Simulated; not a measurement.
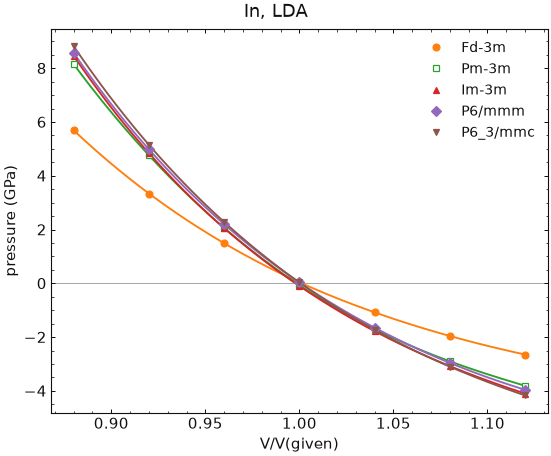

Plotted: pressure against V/V(given), with one curve for each structure, for In.

How it was computed, with an electronic-structure code: plane-wave DFT, scalar-relativistic PAW made under PBE with cores redone for the functional, no dispersion; the given relaxed cell is scaled uniformly, energy at zero smearing counts from the unscaled cell, pressure at the given Fermi-Dirac smearing is positive in compression. Level: LDA, no spin polarisation.

- wave cutoff: 420 eV
- smearing width: 0.1 eV

Settings that differ: Fd-3m: k mesh 10×10×10; Pm-3m: k mesh 12×12×12; Im-3m: k mesh 14×14×14; P6/mmm: k mesh 8×8×11; P6_3/mmc: k mesh 12×12×4; V(given) differs: Fd-3m 33.76 Å³/atom, Pm-3m 26.24 Å³/atom, Im-3m 24.87 Å³/atom, P6/mmm 24.97 Å³/atom, P6_3/mmc 24.62 Å³/atom.

The numbers behind the figure:

Fd-3m:
| V/V(given) | pressure (GPa) |
| --- | --- |
| 0.88 | 5.69 |
| 0.92 | 3.34 |
| 0.96 | 1.49 |
| 1.00 | 0.04 |
| 1.04 | −1.08 |
| 1.08 | −1.96 |
| 1.12 | −2.65 |

Pm-3m:
| V/V(given) | pressure (GPa) |
| --- | --- |
| 0.88 | 8.15 |
| 0.92 | 4.76 |
| 0.96 | 2.06 |
| 1.00 | −0.07 |
| 1.04 | −1.70 |
| 1.08 | −2.90 |
| 1.12 | −3.81 |

Im-3m:
| V/V(given) | pressure (GPa) |
| --- | --- |
| 0.88 | 8.46 |
| 0.92 | 4.84 |
| 0.96 | 2.05 |
| 1.00 | −0.10 |
| 1.04 | −1.78 |
| 1.08 | −3.08 |
| 1.12 | −4.10 |

P6/mmm:
| V/V(given) | pressure (GPa) |
| --- | --- |
| 0.88 | 8.57 |
| 0.92 | 4.98 |
| 0.96 | 2.20 |
| 1.00 | 0.03 |
| 1.04 | −1.65 |
| 1.08 | −2.96 |
| 1.12 | −3.96 |

P6_3/mmc:
| V/V(given) | pressure (GPa) |
| --- | --- |
| 0.88 | 8.82 |
| 0.92 | 5.15 |
| 0.96 | 2.28 |
| 1.00 | 0.03 |
| 1.04 | −1.73 |
| 1.08 | −3.10 |
| 1.12 | −4.17 |

Run times: 35 timed runs behind this needed 0.61 to 11 s of wall time each (median 1.4 s), on 2 threads (processor not recorded). The program was a development build.
